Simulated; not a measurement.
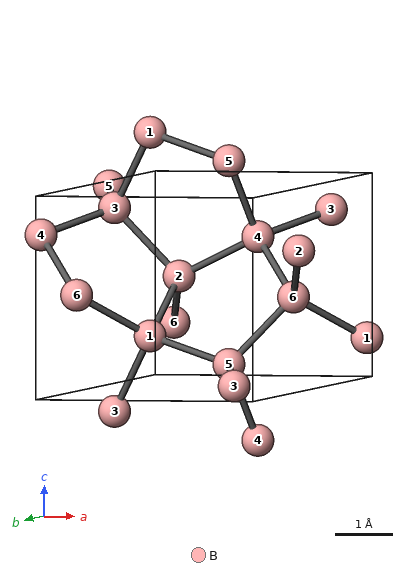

Starting structure of crystalline B (a generated structure, set up in P6_122) (coarse preliminary run). A ball-and-stick model of the cell of the calculation, seen from a free direction.

Computed with an electronic-structure code, DFT PBE, scalar-relativistic, plane waves, PAW.

Input file:
```yaml
crystal:
  lattice:
    - [3.86671582, 0.0, 0.0]
    - [-1.93335791, 3.34867413, 0.0]
    - [0.0, 0.0, 3.6607245]
  atoms:
    - { symbol: B, position: [0.23404053, 0.46808105, 0.25] }
    - { symbol: B, position: [0.53191895, 0.76595947, 0.58333333] }
    - { symbol: B, position: [0.23404053, 0.76595947, 0.91666667] }
    - { symbol: B, position: [0.76595947, 0.53191895, 0.75] }
    - { symbol: B, position: [0.46808105, 0.23404053, 0.08333333] }
    - { symbol: B, position: [0.76595947, 0.23404053, 0.41666667] }
basis:
  ecutwfc: 420
kpoints:
  mp_grid: { grid: [6, 6, 6] }
hamiltonian:
  xc: pbe
scf:
  occupations: { method: gaussian, width: 0.1 }
  lower_state_search: "off"
output:
  forces: true
  stress: true
  eigenvalues: true
relax:
  adjacent_minimum: "off"
  f_tol: 0.04
  max_steps: 70
  cell: { stress_tol: 0.4 }
```

Run as
```bash
dft run input.yaml --threads 1 --pin off --max-ram 2560MiB --backend cpu --events-out ev --progress --plain --runs-dir out
```

### Where does the relaxation end?

The largest moves relative to the cell, 0.20 Å, are those of B1, B2, B3, B4, B5 and B6. B2 goes along [−2 −1 0]. The drawn cell changes as follows: a = b 3.867 → 3.203 Å (−17.2 %), c 3.661 → 4.923 Å (+34.5 %); the volume changes by −7.7 %. Some distances before and after: B1–B5 2.699 → 2.208 Å, B1–B2 1.678 → 1.753 Å, B1–B5 (another image) 1.682 → 1.705 Å. Bond angles that change, for instance: B5–B4–B6 107.1° → 144.6°, B2–B4–B6 106.9° → 79.4°, B2–B4–B5 105.3° → 116.8°. The space group stays P6_122 (No. 178). After 12 accepted moves (15 points after the start) the energy has fallen by 729 meV per atom. Largest force component: 1.3 eV/Å at the start, 0.0025 eV/Å at the end. The pressure goes from 29.91 to 0.08 GPa. The line search rejected the trial step at point 11 of the run, counted from 0. At 2 points the geometry stayed and the basis and grid were re-selected for the new cell (energy shift of 23.6 meV per atom at most each time). The run took 33 s on 1 thread of Intel(R) Xeon(R) Platinum 8488C (Sapphire Rapids) (shared host), peak memory 0.36 GiB.

History of the run:

```json
{"step": "0", "E − E(0), meV/atom": "0.00", "largest force component, eV/Å": "1.3456", "pressure, GPa": "29.91", "volume, Å³/atom": "7.900", "note": ""}
{"step": "1", "E − E(0), meV/atom": "-96.23", "largest force component, eV/Å": "0.9062", "pressure, GPa": "11.91", "volume, Å³/atom": "8.525", "note": ""}
{"step": "2", "E − E(0), meV/atom": "-141.48", "largest force component, eV/Å": "0.4234", "pressure, GPa": "0.71", "volume, Å³/atom": "9.042", "note": ""}
{"step": "3", "E − E(0), meV/atom": "-178.23", "largest force component, eV/Å": "0.1195", "pressure, GPa": "-1.35", "volume, Å³/atom": "9.119", "note": ""}
{"step": "4", "E − E(0), meV/atom": "-236.53", "largest force component, eV/Å": "0.2625", "pressure, GPa": "-3.66", "volume, Å³/atom": "9.145", "note": ""}
{"step": "5", "E − E(0), meV/atom": "-326.19", "largest force component, eV/Å": "0.6556", "pressure, GPa": "-5.86", "volume, Å³/atom": "9.041", "note": ""}
{"step": "6", "E − E(0), meV/atom": "-444.78", "largest force component, eV/Å": "0.9466", "pressure, GPa": "-8.55", "volume, Å³/atom": "8.831", "note": ""}
{"step": "7", "E − E(0), meV/atom": "-599.11", "largest force component, eV/Å": "0.9518", "pressure, GPa": "-6.61", "volume, Å³/atom": "8.183", "note": ""}
{"step": "8", "E − E(0), meV/atom": "-688.78", "largest force component, eV/Å": "0.5693", "pressure, GPa": "-0.69", "volume, Å³/atom": "7.430", "note": ""}
{"step": "9", "E − E(0), meV/atom": "-698.35", "largest force component, eV/Å": "0.2490", "pressure, GPa": "-2.20", "volume, Å³/atom": "7.456", "note": ""}
{"step": "10", "E − E(0), meV/atom": "-702.60", "largest force component, eV/Å": "0.0385", "pressure, GPa": "4.53", "volume, Å³/atom": "7.142", "note": ""}
{"step": "11", "E − E(0), meV/atom": "-688.83", "largest force component, eV/Å": "0.2161", "pressure, GPa": "-7.79", "volume, Å³/atom": "7.269", "note": "rejected"}
{"step": "12", "E − E(0), meV/atom": "-704.56", "largest force component, eV/Å": "0.0006", "pressure, GPa": "-0.03", "volume, Å³/atom": "7.247", "note": ""}
{"step": "13", "E − E(0), meV/atom": "-728.19", "largest force component, eV/Å": "0.0447", "pressure, GPa": "1.99", "volume, Å³/atom": "7.247", "note": "same geometry, new basis"}
{"step": "14", "E − E(0), meV/atom": "-729.01", "largest force component, eV/Å": "0.0025", "pressure, GPa": "0.06", "volume, Å³/atom": "7.290", "note": ""}
{"step": "15", "E − E(0), meV/atom": "-729.11", "largest force component, eV/Å": "0.0025", "pressure, GPa": "0.08", "volume, Å³/atom": "7.290", "note": "same geometry, new basis"}
```

Final geometry:

```
B
1.0
     3.20317    0.00000    0.00000
    -1.60158    2.77402    0.00000
     0.00000    0.00000    4.92278
B
6
Direct
  0.26929 0.53858 0.25000
  0.46142 0.73071 0.58333
  0.26929 0.73071 0.91667
  0.73071 0.46142 0.75000
  0.53858 0.26929 0.08333
  0.73071 0.26929 0.41667
```

After the run, drawn alike:

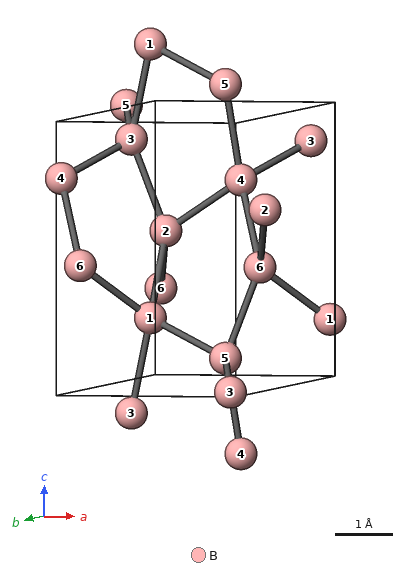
